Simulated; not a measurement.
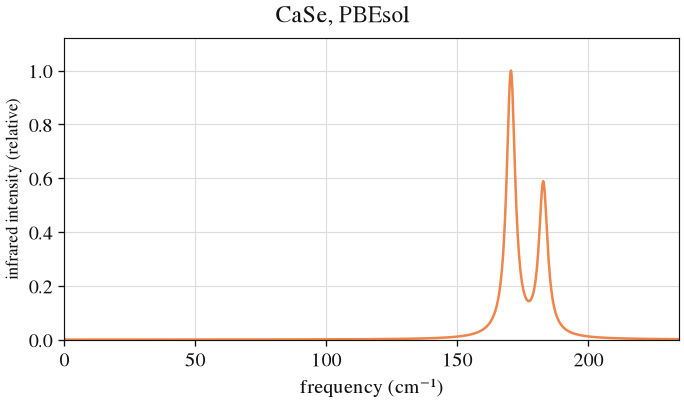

The picture above shows the infrared spectrum of the zone-centre phonons for CaSe, space group P6_3/mmc (No. 194) (cell built by us, not taken from a database). Lines are broadened by Lorentzians of 4 cm⁻¹ full width; the spectrum is scaled to its strongest line. These are zero-field (TO) frequencies; inactive modes don't show.

Starting cell:
```
CELL_PARAMETERS angstrom
4.08342 0.00000 0.00000
-2.04171 3.53635 0.00000
0.00000 0.00000 7.10367
ATOMIC_POSITIONS crystal
Ca 0.00000 0.00000 0.00000
Ca 0.00000 0.00000 0.50000
Se 0.33333 0.66667 0.25000
Se 0.66667 0.33333 0.75000
```

How it was computed, with an electronic-structure code: perturbation theory at the zone centre of a relaxed insulator, optical modes (intensities summed over a level), dielectric tensors and Born charges, a negative frequency is imaginary, spin-unpolarised plane waves. Level: PBEsol.

```tsv
setting	value
periodic directions	3
potentials	PAW
wave cutoff	420 eV
k mesh	6×6×4
```

> Which are the strongest infrared lines?

The strongest infrared line is at 170.5 cm⁻¹, followed by 182.9 (57 % of it).

Limits of the calculation: response not fully shown to be converged on the k mesh.

The computed values:

| frequency (cm⁻¹) | degeneracy | infrared ((debye/Å)²/amu) |
| --- | --- | --- |
| 112.1 | 2 | 0 |
| 129.1 | 2 | 0 |
| 157.2 | 1 | 0 |
| 170.5 | 2 | 18.4 |
| 182.9 | 1 | 10.5 |
| 285.3 | 1 | 0 |

Run time: the PBEsol phonon run behind this took 2 min on 2 threads of Arm Neoverse V1, with a peak memory of 0.97 GiB. The command was `dft run input.yaml --threads 2 --pin off --max-ram 2211MiB --backend cpu --events-out ev --progress --plain --runs-dir out`. The host was shared with other jobs. The program was a development build.
